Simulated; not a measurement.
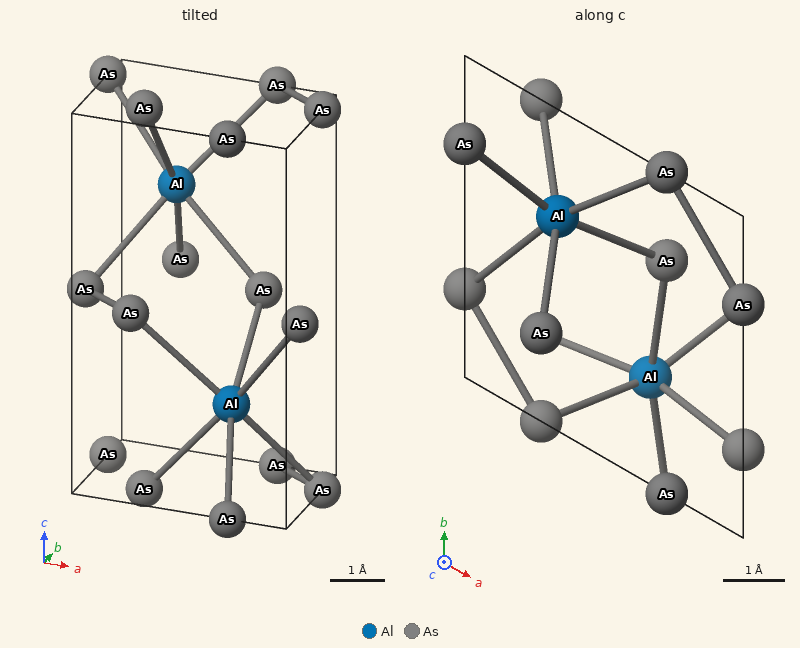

Shown here is a ball-and-stick view of the crystal, taken slightly off an axis and along the c axis. Atoms at the boundary of the conventional unit cell (the box) are drawn once for each face, edge or corner they touch. Cell: a = 5.28 Å, b = 5.28 Å, c = 7.28 Å, α = 90.00°, β = 90.00°, γ = 120.00°.

Provenance: a structure type filled with these elements by a generator (whether the compound takes this form wasn't checked). Earlier steps of the study, as a rule a relaxation of our own, may have changed the cell and positions, so they can lie some per cent off the listed ones. A calculation with the program used it as input.

Summary of the structure:

This is AlAs$_{3}$. Space group P6_322 (No. 182), lattice primitive hexagonal. Atoms per cell: 8 (2 Al, 6 As). The Al atoms are each bonded to six As in a distorted octahedral arrangement at about 2.7 Å. Each As atom has two Al and two As (about 2.7 Å to Al, 2.5 Å to As) around it. The bonds build a three-dimensional framework.

Level of theory and settings: DFT PBE, scalar-relativistic, plane waves, PAW, a basis cut at 420 eV, 12×12×6 k-points, Gaussian smearing of 0.1 eV, no spin polarisation.

Is the electronic structure metallic or gapped?

No gap: in this calculation bands cross the Fermi level.

List the Bader charges.

Al +1.65 e; As -0.55 e.

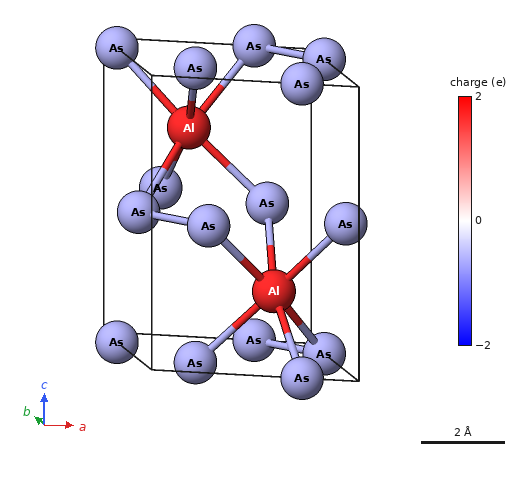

The atoms coloured by those charges. The run's cell of 8 atoms is drawn.

Is this an equilibrium geometry for the method given?

Yes. All forces vanish to within 0.01 eV/Å. The pressure is 0.0 GPa, close to zero.

Time and hardware: the PBE single point behind this (8 atoms in its input) took 7.4 min (wall time) on one thread of Arm Neoverse V1, with a peak memory of 1.2 GiB. Launch command: `dft run input.yaml --threads 1 --pin off --max-ram 2560MiB --backend cpu --events-out ev --progress --plain --runs-dir out`. The host was shared, and the program was a development build.
